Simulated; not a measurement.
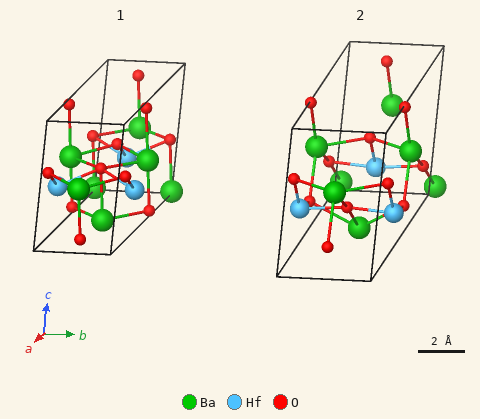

Two geometries of a crystal of Ba2HfO4 (built on the Zr2FeS4-8 type type), drawn at one scale. One is the start of a relaxation, the other its converged end. Style: ball-and-stick. Shown: the conventional cell (2 times the calculation's cell), slightly off an axis. Lengths and directions refer to the drawn axes.

Level of theory: DFT, PBEsol, plane waves, PAW. Settings: plane-wave cutoff 420 eV; k-point mesh 6 × 6 × 4; occupations fermi dirac; smearing width 0.03 eV; no spin polarisation; cell and atoms relaxed; force threshold 0.01 eV/Å; at most 120 steps.

Q: Which geometry has the lower energy?

A: Structure 2 is the relaxed one. The atom that moves furthest relative to the cell is an O atom (1.57 Å roughly along [1 0 −3]). By element the largest moves are O 1.57 Å, Ba 1.37 Å, Hf 0.49 Å. The drawn cell changes as follows: a 12.712 → 12.118 Å (−4.7 %), b 3.492 → 4.258 Å (+21.9 %), c 5.983 → 6.820 Å (+14.0 %), β 117.9° → 124.3°; the volume changes by +24.0 %. Near-neighbour distances that change, for instance: Ba–O 4.660 → 2.558 Å, Ba–O 2.458 → 4.446 Å, Ba–O 4.628 → 2.893 Å, Ba–O 2.469 → 4.098 Å. New near contacts form: Ba–O (4.63 → 2.89 Å), Ba–O (4.66 → 2.56 Å), Hf–O (3.43 → 2.02 Å). Near contacts open: Ba–O (2.46 → 4.45 Å), Ba–O (2.47 → 4.10 Å). Among the angles between lasting bonds that change: O–Ba–O 178.6° → 98.9°, O–Ba–O 179.1° → 117.8°, O–Hf–O 111.5° → 171.3°. The space group (tolerance 0.01 Å) goes from Cm (No. 8) to Imm2 (No. 44). The energy falls by 9.905 eV per cell of the calculation in 33 accepted moves (41 points after the start). Largest force component: 7 eV/Å at the start, 0.0011 eV/Å at the end. Pressure: 16.35 GPa at the start and −0.01 GPa at the end. The line search rejected the trial steps at points 9, 17, 20, 32 of the run, counted from 0. At 4 points the geometry stayed and the basis and grid were re-selected for the new cell (energy shift of 0.137 eV per cell of the calculation at most each time). The run took 5.6 min on 4 threads of Arm Neoverse V1, on a shared host, peak memory 0.64 GiB.
